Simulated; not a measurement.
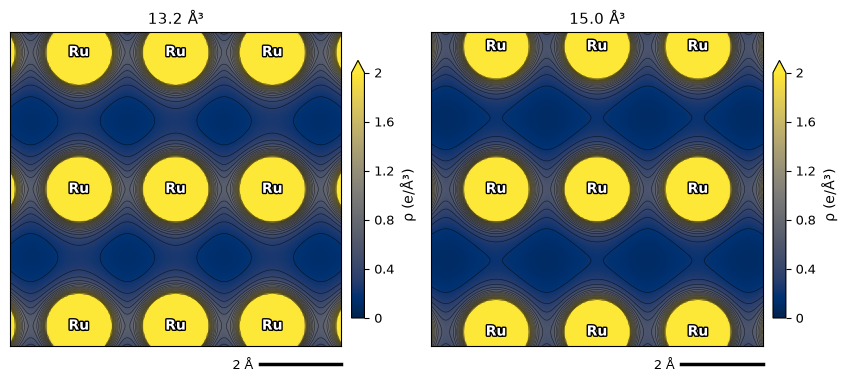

Ru. The valence electron density of cells scaled evenly to different volumes (given per atom above each panel), on the (110) plane of each (indices in the axes of the cell below), at one length scale and on one colour scale.

A generated structure, not necessarily the stable one; computed without spin polarisation.

These are results of DFT, LDA (PW92), plane waves (420 eV) with PAW, scalar-relativistic, not measurements.

In a PAW calculation such maps are meaningful between the atoms, not at the nuclei.

The largest cell:

```
Ru
1.0
     2.46421    0.00000    0.00000
     0.00000    2.46421    0.00000
     0.00000    0.00000    2.46421
Ru
1
Direct
  0.00000 0.00000 0.00000
```

| volume (Å³/atom) | Ru–Ru contact in the plane (Å) | ρ at its midpoint (e/Å³) | pressure (GPa) | 
| --- | --- | --- | --- |
| 13.17 | 2.361 | 0.688 | 45.3 | 
| 13.77 | 2.397 | ? | ? | 
| 14.96 | 2.464 | 0.569 | 0.2 | 

Question: What values belong in the row with question marks?

Answer: Over the known rows ln ρ falls by 1.84 per Å of Ru–Ru distance (the line through the two), which gives 0.644 e/Å³ at 2.397 Å; the calculation gives 0.645 e/Å³. For the pressure, a straight line in volume between the neighbouring rows gives 30.2 GPa; the calculation gives 26.7, lower because pressure rises ever faster on compression.

Timing: 3 timed runs behind this needed 0.86 to 1 s of wall time each, on 2 threads of Arm Neoverse V2. Launch command: `dft run input.yaml --threads 2 --pin off --max-ram 5120MiB --backend cpu --events-out ev --progress --plain --runs-dir out`. The hosts were shared, so the times are rough. The program was a development build.
